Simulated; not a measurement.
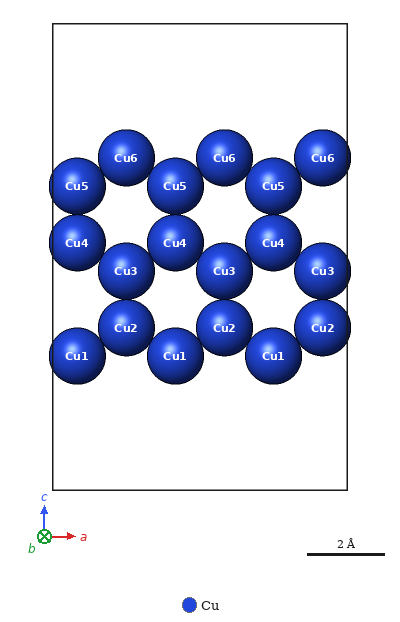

The structure (spheres-only view of the 3 × 1 repeat of the cell, with the vacuum cut short, along the b axis; atoms are numbered from 1 in the order of the input). An atom can appear more than once, as a periodic image.

# Single-point calculation of Cu (part 1 of 2)

- system: Cu (slab, 6 atoms in the cell)
- method: DFT, PBE, all-electron LAPW, scalar-relativistic, no spin polarisation

Figures and captions count atoms from 1; the log counts them from 0 in places.

Input file
```yaml
crystal:
  lattice:
    - [2.5589948731, 0.0, 0.0]
    - [0.0, 4.2211463337, 0.0]
    - [0.0, 0.0, 21.171]
  atoms:
    - { symbol: Cu, position: [0.25, 0.75, 0.3778747501] }
    - { symbol: Cu, position: [0.75, 0.25, 0.4127676789] }
    - { symbol: Cu, position: [0.75, 0.75, 0.4825535356] }
    - { symbol: Cu, position: [0.25, 0.25, 0.5174464644] }
    - { symbol: Cu, position: [0.25, 0.75, 0.5872323211] }
    - { symbol: Cu, position: [0.75, 0.25, 0.6221252499] }
kpoints:
  mp_grid: { grid: [14, 9, 1] }
scf:
  occupations: { method: fermi_dirac, width: 0.08 }
hamiltonian:
  xc: pbe
  pseudopotentials: { kind: all_electron, lapw: { basis_error: 0.001 } }
output:
  forces: true
  stress: true
  eigenvalues: true
  populations: true
  dos: { projected: true, de: 0.2, e_range: [-14, 8] }
efield:
  axis: 3
  amplitude: 0
  dipole_correction: true
```

Launched with:
```bash
dft run input.yaml --threads 2 --pin off --max-ram 4096MiB --backend cpu --events-out ev --progress --plain --runs-dir out
```

Log
```
Cu: projections on atomic orbitals take those of the free atom 1s2 2s2 2p6 3s2 3p6 3d10 4s1, of charge +0.00 (hamiltonian.pseudopotentials.projection_atoms)
LAPW: plane waves up to 8.781 Å⁻¹, error target 1.0e-3 eV per atom; small_component_spin mean_spin; Cu in spheres of 1.279 Å, 19 of its electrons in bands, Dirac shells [] (how accurate: hamiltonian.pseudopotentials.lapw.basis_error, Limitations)
Engine: dft, x86_64-unknown-linux-gnu
Pseudopotentials: kind: all_electron
Pseudopotential: Cu, LAPW, valence charge 19, lapw/all_electron/scalar/gaussian/Cu, Koelling and Harmon's equation, gaussian nucleus
Functional definition: PBE
  parameter kappa = 0.804
  parameter beta = 0.06672455060314922
  exchange = pbe_x(kappa = kappa, mu = beta*pi^2/3)
  correlation = pbe_c(beta = beta)
Crystal: 6 atoms, lattice volume = 228.687 Å³
Basis set: ecut = 293.79991900166567 eV, 2631 PW (Γ), exchange–correlation at level 2
Bands: 69, of which v1, the nominal top of the filled ones, is band 57 counted from 1 (56 counted from 0)
Symmetry: 4 space group operations
k-points: 40 of 126
Non-local potential: Cu, projectors of the file, none
Initial density: superposition of atomic densities (neutral atoms: chi_scale 0, normalization atom)
Initial wavefunctions: plane waves of lowest kinetic energy (no species holds an atomic orbital)
Functional: x = pbe(κ = 0.804, μ = 0.2195149727645171), c = pbe(β = 0.06672455060314922)
iter 1 solved again at ethr=9.42e-4 eV; its pass at ethr=1.00e-1 eV (dr2=1.07e0 eV) is discarded
SCF iter   1: F=—  HF=-270208.336858 eV  |F-HF|=—  |Δ(HF+E_count)|=         —  Δρ=2.60e-2  dr2=1.08e0  ethr=9.42e-4  p=-0.000 e·Å  D=-1.28e-15 V/Å  ΔV_dip=0.00 eV  dr2_dipole=6.11e-26  V_vac-E_F(+/−)=4.42/4.42 eV  ⟨swp⟩=2.4  Hψ=18144  notcnv=0
efield: sawtooth ramp at fractional position 0.9500 (placed from the atoms, in the widest stretch of the axis that holds none; the zero of the levels goes with the place), width 0.1000; the density the first Hamiltonian is built on has a dipole p = -0.000 e·Å; the dipole correction subtracts the counter field D = -2.56e-14 V/Å, which shifts the + side's vacuum level by +0.00 eV against the − side's; the planar-averaged density in the ramp window peaks in size at 7.2e-7 e/Å³
preconditioner: auto → LDOS  [metal: Δε(μ)=0.049 eV  Ē_g=7.237 eV  σ=0.080 eV  W_gap=0.15  n_scr=42 (ndim 8)  ℏωp=19.9 eV  f_vac=0.630  D(μ)=3.14/eV (n_scr^D=16)  β→1.0]
SCF iter   2: F=—  HF=-270227.445206 eV  |F-HF|=—  |Δ(HF+E_count)|=    1.91e1  Δρ=1.91e-2  dr2=3.30e0  ethr=9.42e-4  p=-0.000 e·Å  D=-4.26e-7 V/Å  ΔV_dip=0.00 eV  dr2_dipole=3.85e-11  V_vac-E_F(+/−)=3.51/3.51 eV  ⟨swp⟩=3.4  Hψ=10061  notcnv=0  defer=1  recentre
SCF iter   3: F=—  HF=-270203.930343 eV  |F-HF|=—  |Δ(HF+E_count)|=    2.35e1  Δρ=5.91e-3  dr2=1.50e-1  ethr=9.42e-4  p=-0.000 e·Å  D=-1.20e-8 V/Å  ΔV_dip=0.00 eV  dr2_dipole=9.03e-14  V_vac-E_F(+/−)=5.00/5.00 eV  ⟨swp⟩=3.4  Hψ=10073  notcnv=0
iter 4 solved again at ethr=1.13e-5 eV; its pass at ethr=1.31e-4 eV (dr2=1.29e-2 eV) is discarded
SCF iter   4: F=—  HF=-270203.878087 eV  |F-HF|=—  |Δ(HF+E_count)|=         —  Δρ=2.73e-3  dr2=1.30e-2  ethr=1.13e-5  p=-0.000 e·Å  D=-3.65e-8 V/Å  ΔV_dip=0.00 eV  dr2_dipole=6.59e-14  V_vac-E_F(+/−)=4.63/4.63 eV  ⟨swp⟩=2.0  Hψ=14367  notcnv=0
the basis was enlarged: its passes take 480.3 KiB over the memory plan, 2 of 2 planned eigensolver slots
SCF iter   5: F=—  HF=-270203.840857 eV  |F-HF|=—  |Δ(HF+E_count)|=   3.72e-2  Δρ=1.42e-3  dr2=3.47e-3  ethr=1.13e-5  p=-0.000 e·Å  D=-5.84e-9 V/Å  ΔV_dip=0.00 eV  dr2_dipole=7.55e-15  V_vac-E_F(+/−)=4.66/4.66 eV  ⟨swp⟩=3.0  Hψ=8224  notcnv=0
SCF iter   6: F=—  HF=-270203.842060 eV  |F-HF|=—  |Δ(HF+E_count)|=   1.20e-3  Δρ=4.03e-4  dr2=4.60e-4  ethr=3.05e-6  p=-0.000 e·Å  D=-5.28e-9 V/Å  ΔV_dip=0.00 eV  dr2_dipole=4.88e-15  V_vac-E_F(+/−)=4.60/4.60 eV  ⟨swp⟩=2.8  Hψ=7891  notcnv=0
SCF iter   7: F=—  HF=-270203.842220 eV  |F-HF|=—  |Δ(HF+E_count)|=   1.60e-4  Δρ=8.08e-5  dr2=2.50e-5  ethr=4.04e-7  p=0.000 e·Å  D=2.25e-8 V/Å  ΔV_dip=-0.00 eV  dr2_dipole=3.81e-14  V_vac-E_F(+/−)=4.57/4.57 eV  ⟨swp⟩=3.0  Hψ=8004  notcnv=0
SCF iter   8: F=—  HF=-270203.842211 eV  |F-HF|=—  |Δ(HF+E_count)|=   9.24e-6  Δρ=4.01e-5  dr2=6.66e-6  ethr=2.19e-8  p=-0.000 e·Å  D=-4.06e-9 V/Å  ΔV_dip=0.00 eV  dr2_dipole=2.38e-15  V_vac-E_F(+/−)=4.57/4.57 eV  ⟨swp⟩=3.0  Hψ=7928  notcnv=0
SCF iter   9: F=—  HF=-270203.842213 eV  |F-HF|=—  |Δ(HF+E_count)|=   2.65e-6  Δρ=1.04e-5  dr2=2.94e-7  ethr=5.85e-9  p=0.000 e·Å  D=9.45e-9 V/Å  ΔV_dip=-0.00 eV  dr2_dipole=6.41e-15  V_vac-E_F(+/−)=4.57/4.57 eV  ⟨swp⟩=2.9  Hψ=7890  notcnv=0
SCF iter  10: F=-270203.842214 eV  HF=-270203.842214 eV  |F-HF|=4.47e-8  |Δ(HF+E_count)|=   5.90e-7  Δρ=2.87e-6  dr2=2.50e-8  ethr=2.58e-10  p=-0.000 e·Å  D=-1.64e-8 V/Å  ΔV_dip=0.00 eV  dr2_dipole=2.29e-14  V_vac-E_F(+/−)=4.57/4.57 eV  ⟨swp⟩=3.0  Hψ=8500  notcnv=0
SCF 1 converged in 10 iterations: F = -270203.842214 eV  dr2 = 2.50e-8
```

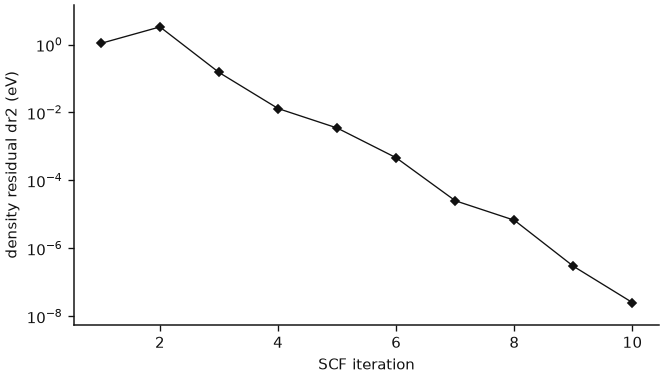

Convergence of the self-consistent field: density residual dr2 against the SCF iteration. The residual comes down, with one marked jump up, by a factor of about 3, at step 2.

```
SCF converged after 10 iterations
Free energy (F): -270203.842214 eV
Harris-Foulkes:  -270203.842214 eV  (|F-HF|=4.47e-8)
Internal energy: -270203.797004 eV  (E = F + TS)
E sigma→0 (E₀):  -270203.819609 eV
Entropy (-TS):   -0.045210 eV (-7.535 meV/atom)
Fermi energy:    2.028217 eV
Dipole field:    D = -0.000000 V/Å  (p = -0.000000 e·Å, saw-weighted, corrected)
Work function:   Φ+ = 4.5657 eV   Φ− = 4.5657 eV
Levels:          The Fermi level and band energies are counted from a zero that moves with the ramp; work functions are not
--- Per-component energies (eV) ---
  E_band       = -3803.077695
  E_kinetic    = 274842.216393
  E_xc         = -11040.683958
  E_efield     = 0.000000  (sawtooth field / dipole correction)
  E_electrostatic = -534005.329439  (all electrons and nuclei)
  E_smearing   = -0.045210  (= −TS)
  E_closure    = 0.000000  (closes the sum)
  E_atoms      = -270183.194740  (free atoms, spherical and without spin; not in F)
  Σ components = -270203.842214   (vs F -270203.842214, Δ=0.00e0)
  Basis errors (estimates in eV, not in F): energy 3.3e-4 per atom: plane waves 2.9e-4 (1.6e-4 summed), levels above the bands 7.2e-45, relativity 2.6e-8, radial functions 3.8e-5, core shells 1.7e-10; eigenvalues (radial functions only) 6.2e-7; not estimated: angular momenta, meshes, grids; target (lapw.basis_error) 1.0e-3; muffin-tin radii Cu 1.279 Å
--- Forces (eV/Å), atoms counted from 1 ---
  atom   1  Cu     0.00000000     0.00000000     0.34410898
  atom   2  Cu     0.00000000     0.00000000    -0.18260452
  atom   3  Cu     0.00000000     0.00000000    -0.22913413
  atom   4  Cu     0.00000000     0.00000000     0.22913324
  atom   5  Cu     0.00000000     0.00000000     0.18260433
  atom   6  Cu     0.00000000     0.00000000    -0.34410821
  max |Σ_I F_I| component: 3.06e-7 eV/Å
--- Stress (GPa, compression-positive) ---
       -1.576494       0.000000       0.000000
        0.000000      -1.706963       0.000000
        0.000000       0.000000      -0.653681
  P = ⅓ Tr σ = -1.3124 GPa (-13.124 kbar)
--- Band table (eV; the first three rows and the last of 40) ---
  k-point 0: bands = ["-110.4731", "-110.4648", "-110.3142", "-110.3141", "-110.0221", "-110.0221", "-67.8839", "-67.8454", "-67.8426", "-67.8282", "-67.8180", "-67.8094", "-67.7018", "-67.7016", "-67.6779", "-67.6776", "-67.6645", "-67.6613", "-67.4199", "-67.4199", "-67.4055", "-67.4055", "-67.3623", "-67.3623", "-6.5514", "-4.6924", "-2.9615", "-2.5442", "-2.1585", "-1.9060", "-1.8357", "-1.1076", "-0.9796", "-0.9142", "-0.7569", "-0.7315", "-0.6738", "-0.6734", "-0.5423", "-0.5336", "-0.3990", "-0.3918", "-0.3718", "-0.3598", "-0.2737", "-0.2556", "-0.1298", "-0.0592", "0.0761", "0.1124", "0.2108", "0.4417", "0.5431", "0.5630", "0.5672", "0.7144", "0.7181", "2.0792", "2.2260", "4.6420", "5.2848", "5.8858", "6.4525", "6.6817", "6.9499", "7.4740", "8.0938", "8.1581", "8.9981"]
  k-point 1: bands = ["-110.4729", "-110.4650", "-110.3142", "-110.3141", "-110.0221", "-110.0221", "-67.8824", "-67.8450", "-67.8439", "-67.8277", "-67.8187", "-67.8100", "-67.7017", "-67.7012", "-67.6778", "-67.6776", "-67.6643", "-67.6615", "-67.4200", "-67.4199", "-67.4058", "-67.4058", "-67.3623", "-67.3622", "-6.4436", "-4.5975", "-2.9302", "-2.5944", "-2.1475", "-1.9588", "-1.7441", "-1.2306", "-0.9997", "-0.9195", "-0.8232", "-0.8087", "-0.7339", "-0.5862", "-0.5590", "-0.5475", "-0.4515", "-0.4280", "-0.3608", "-0.3354", "-0.2022", "-0.1495", "-0.1444", "0.0945", "0.1027", "0.1215", "0.1949", "0.4159", "0.5352", "0.5640", "0.6010", "0.6967", "0.6989", "1.6587", "2.1540", "3.7456", "5.3211", "6.0300", "6.6516", "6.7669", "6.8828", "7.9388", "8.1950", "8.5238", "9.8986"]
  k-point 2: bands = ["-110.4722", "-110.4657", "-110.3142", "-110.3141", "-110.0221", "-110.0221", "-67.8781", "-67.8475", "-67.8433", "-67.8260", "-67.8209", "-67.8116", "-67.7011", "-67.7004", "-67.6777", "-67.6775", "-67.6640", "-67.6618", "-67.4201", "-67.4200", "-67.4067", "-67.4067", "-67.3621", "-67.3621", "-6.1241", "-4.3205", "-2.8448", "-2.8177", "-2.1262", "-2.0529", "-1.5900", "-1.4755", "-1.0561", "-1.0178", "-0.8968", "-0.8818", "-0.6896", "-0.6770", "-0.5614", "-0.5501", "-0.4851", "-0.4796", "-0.3478", "-0.2843", "-0.0828", "-0.0730", "-0.0225", "0.1483", "0.1494", "0.1557", "0.3215", "0.3352", "0.5086", "0.5661", "0.6461", "0.6597", "0.7260", "0.8268", "2.3630", "2.4634", "4.6819", "5.3400", "6.9069", "6.9589", "7.9355", "8.6586", "8.8635", "9.1559", "10.1583"]
```

Time and hardware: the run behind this (6 atoms in its input) took 4.9 min of wall time on 2 threads of AMD EPYC 7R43 (Zen 3), with a peak memory of 1.2 GiB. The host was shared with other jobs. The program was a development build.
